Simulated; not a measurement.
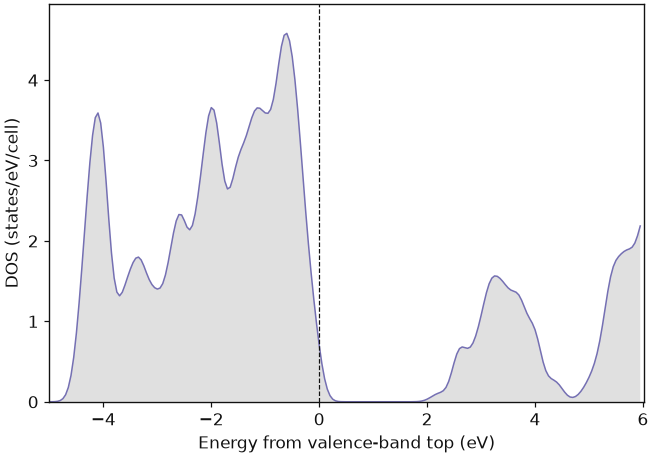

Density of states. Energies are counted from the top of the valence band. The curve is built from the levels of the k mesh with Gaussians 0.3 eV wide, which also blur the band edges.

Input of the run:

```
crystal:
  lattice:
    - [2.0268723118, 1.1702152748, 6.89296625]
    - [-2.0268723118, 1.1702152748, 6.89296625]
    - [0.0, -2.3404305497, 6.89296625]
  atoms:
    - { symbol: Cd, position: [0.0, 0.0, 0.0] }
    - { symbol: I, position: [0.2468495856, 0.2468495856, 0.2468495856] }
    - { symbol: I, position: [0.7531504144, 0.7531504144, 0.7531504144] }
kpoints:
  mp_grid: { grid: [8, 8, 8] }
  band_path:
    path:
      - [0.0, 0.0, 0.0]
      - [0.5, 0.5, 0.5]
      - [0.8122079598, 0.1877920402, 0.5]
      - [0.5, -0.1877920402, 0.1877920402]
      - [0.5, 0.0, 0.0]
      - [0.3438960201, -0.3438960201, 0.0]
      - [0.6561039799, 0.0, 0.3438960201]
      - [0.5, 0.0, 0.5]
      - [0.0, 0.5, 0.5]
    npoints: 1
hamiltonian:
  xc: r2scan
scf:
  occupations: { method: fixed }
  n_extra_bands: 4
output:
  forces: true
  stress: true
  eigenvalues: true
```

Command:
```bash
dft run input.yaml --threads 4 --pin off --max-ram 3686MiB --backend cpu --events-out ev --progress --plain --runs-dir out
```

### Is there a gap at the Fermi level, and how wide?

There is a gap; over the k points computed it is 2.12 eV (indirect; the smallest direct gap is 2.43 eV).

### Where is the tallest peak of the filled states in the window?

Within the window shown, the tallest peak of the filled states lies 0.6 eV under the valence-band top, at about 4.6 states per eV and cell.

Spin-orbit coupling is left out, which matters for I.

Timing: the r2SCAN single point behind this (3 atoms in its input) took 9.3 s of wall time on 4 threads of Arm Neoverse V1. The host was shared, and the program was a development build.
